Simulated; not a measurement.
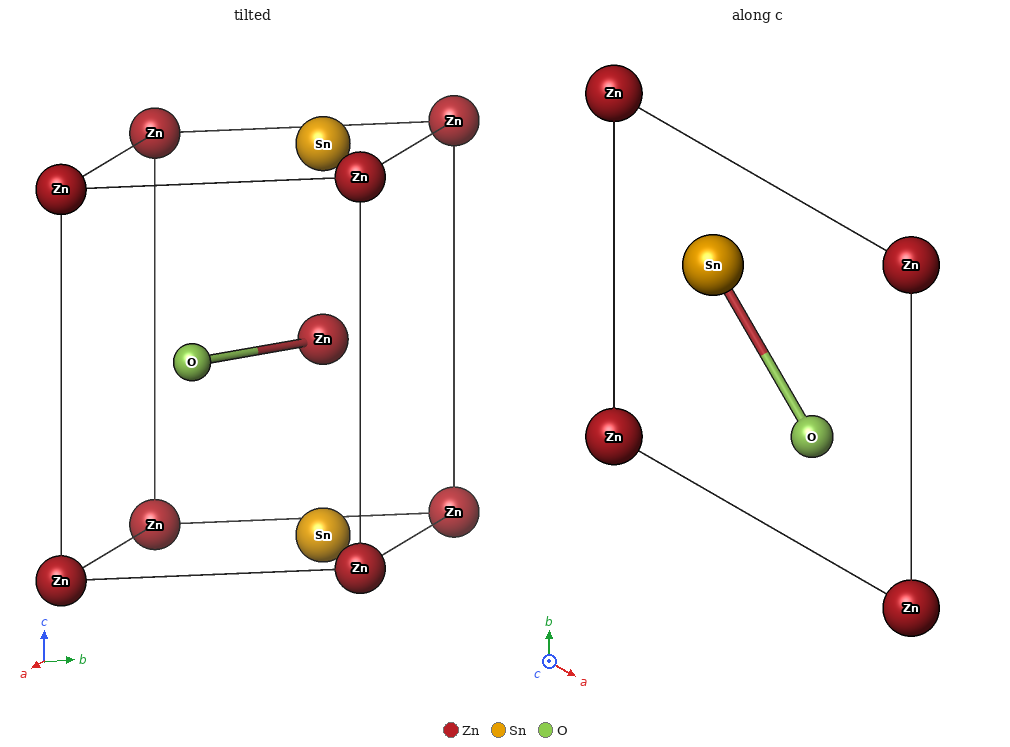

The figure gives a ball-and-stick picture of the atoms, viewed slightly off an axis and along the c axis. Lines trace the edges of the conventional unit cell. Cell: a = 4.22 Å, b = 4.22 Å, c = 5.50 Å, α = 90.00°, β = 90.00°, γ = 120.00°.

The structure comes from a random cell made by a generator, so it need not be a real form of the compound. Earlier steps of the study, as a rule a relaxation of our own, may have changed the cell and positions, so they can lie some per cent off the listed ones. An electronic-structure calculation with the program was run on it.

Q: Describe the crystal.

A: The stoichiometry is Zn$_{2}$SnO. It is primitive hexagonal, space group P-6m2 (No. 187). The cell has 4 atoms, namely 2 Zn, 1 Sn, 1 O. Numbers of contacts at bonding distance: Zn 0 to 3 (mean 1.5) and O 3. Some metal-metal contacts may not be counted.

Method used: DFT PBE, scalar-relativistic, plane waves, PAW. It ran with E_cut = 420 eV, the zone sampled with 12×12×8 points, Gaussian smearing of 0.1 eV, no spin polarisation.

Q: How large a gap does the method give, if there is one?

A: No gap: in this calculation bands cross the Fermi level.

Q: What does a Bader analysis give?

A: Zn +0.11 to +0.73 e; Sn +0.12 e; O -0.96 e.

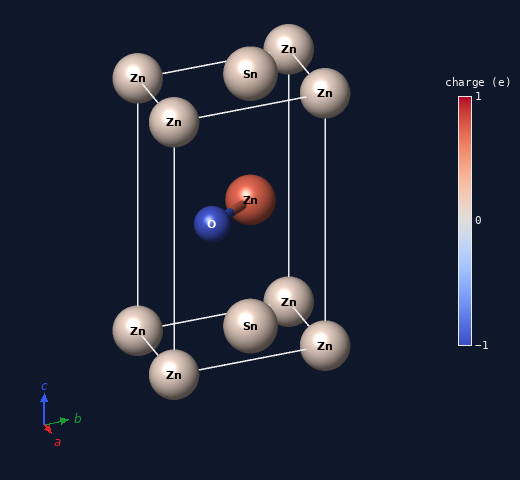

The atoms coloured by those charges. The run's cell of 4 atoms is drawn.

Q: Are forces and stress small enough to call this relaxed?

A: Yes. All forces vanish to within 0.01 eV/Å. The pressure is 0.0 GPa, close to zero.

The PBE single point behind this (4 atoms in its input) needed 4.2 min of wall time on one thread of Intel Xeon at 2.5 GHz (Skylake/Cascade Lake), with a peak memory of 0.59 GiB. Command: `dft run input.yaml --threads 1 --pin off --max-ram 2560MiB --backend cpu --events-out ev --progress --plain --runs-dir out`. The host was shared, and the program was a development build.
